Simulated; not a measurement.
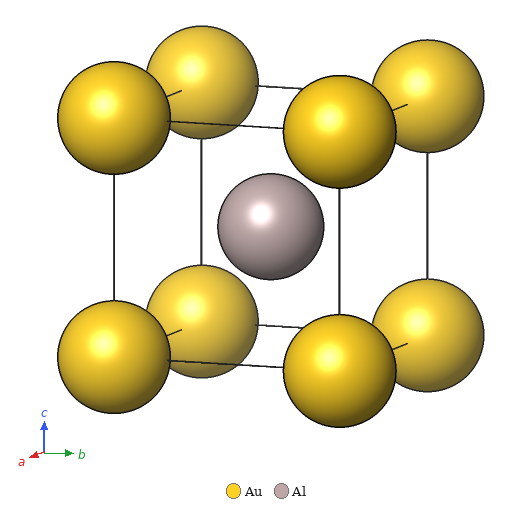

Crystal structure, spheres-only style, seen slightly off an axis. Lines trace the edges of the conventional unit cell. Cell: a = 3.22 Å, b = 3.22 Å, c = 3.22 Å, α = 90.00°, β = 90.00°, γ = 90.00°.

Shown is a generated cell, made by putting these elements into a known structure type (the compound may or may not exist in this form), as it stood before any relaxation. It went into a calculation with the program.

**State composition, symmetry and coordination.**

The material is AlAu. Space group: Pm-3m (No. 221). Lattice: primitive cubic. It belongs to the family called caesium chloride (CsCl, B2) type. Atoms per cell: 2 (1 Al, 1 Au). Au is coordinated by eight Al in a cubic arrangement at about 2.8 Å. Al sits among eight Au in a cubic arrangement at about 2.8 Å.

Computational set-up: DFT, PAW plane waves, r2SCAN, spin-orbit, plane waves up to 500 eV, k-grid 10×10×10, Fermi-Dirac smearing of 0.1 eV, no moments seeded, so the run stays non-magnetic, spinor wavefunctions.

**What is the band gap, if any?**

A metal: bands cross the Fermi level.

**What net charge does each kind of atom have (Bader)?**

Al +1.76 e; Au -1.76 e.

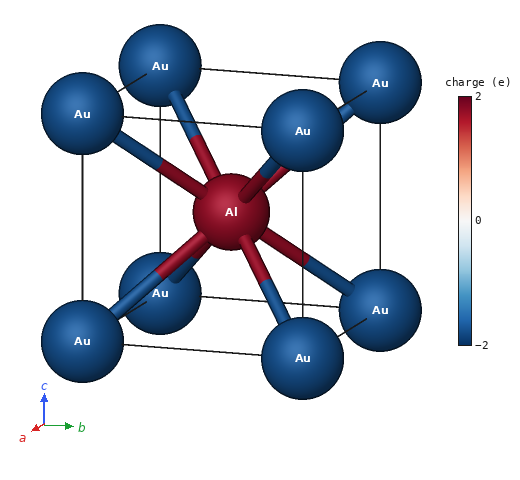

The atoms coloured by those charges. The run's cell of 2 atoms is drawn.

**Does the calculation find this structure at rest?**

No. All forces vanish to within 0.01 eV/Å. The pressure is -5.2 GPa, so the cell would contract.

Time and hardware: the run behind this (2 atoms in its input) took 13 s of wall time on 2 threads (processor not recorded). The program was a development build.
